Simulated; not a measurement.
Input of the run:

```
crystal:
  lattice:
    - [3.988031175, 0.0, 0.0]
    - [0.0, 3.988031175, 0.0]
    - [0.0, 0.0, 3.988031175]
  atoms:
    - { symbol: Li, position: [0.0, 0.0, 0.5] }
    - { symbol: Li, position: [0.0, 0.5, 0.0] }
    - { symbol: Li, position: [0.5, 0.0, 0.0] }
    - { symbol: Br, position: [0.5, 0.5, 0.5] }
    - { symbol: O, position: [0.0, 0.0, 0.0] }
basis:
  ecutwfc: 500
kpoints:
  mp_grid: { grid: [6, 6, 6] }
  band_path:
    path:
      - [[0.0, 0.0, 0.0], [0.0, 0.5, 0.0], [0.5, 0.5, 0.0], [0.0, 0.0, 0.0], [0.5, 0.5, 0.5], [0.0, 0.5, 0.0]]
      - [[0.5, 0.5, 0.5], [0.5, 0.5, 0.0]]
    npoints: 14
hamiltonian:
  xc: r2scan
scf:
  occupations: { method: gaussian, width: 0.02 }
  n_extra_bands: 12
output:
  forces: true
  stress: true
  eigenvalues: true
  populations: true
  dos: { projected: true, de: 0.02, nscf_kmesh: { grid: [9, 9, 9] } }
  bader: true
  write_density: true
  write_potential: true
  elf: true
  volumetric_format: npy
```

Command:
```bash
dft run input.yaml --threads 1 --pin off --max-ram 2048MiB --backend cpu --events-out ev --progress --plain --runs-dir out
```

What Bader charges does it give?

The Bader charges are Li +0.89 e, Br −0.95 e and O −1.73 e. Summed over the cell, Li gives up most (2.7 e) and O takes most (1.7 e).

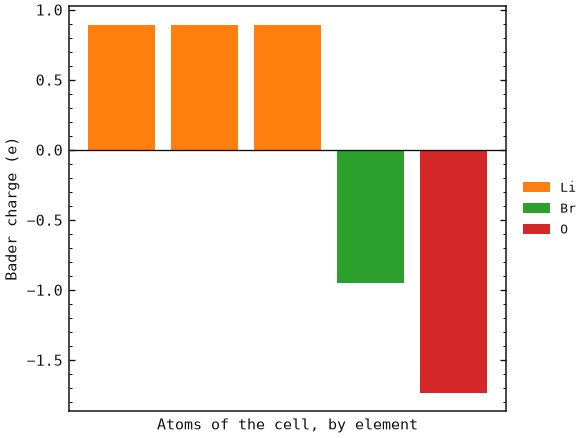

Bader charges of the atoms (positive: electrons lost).

The r2SCAN single point behind this (5 atoms in its input) took 33 s on one thread of Intel Xeon Platinum 8488C (Sapphire Rapids), with a peak memory of 0.49 GiB. The host was shared with other jobs. The program was a development build.
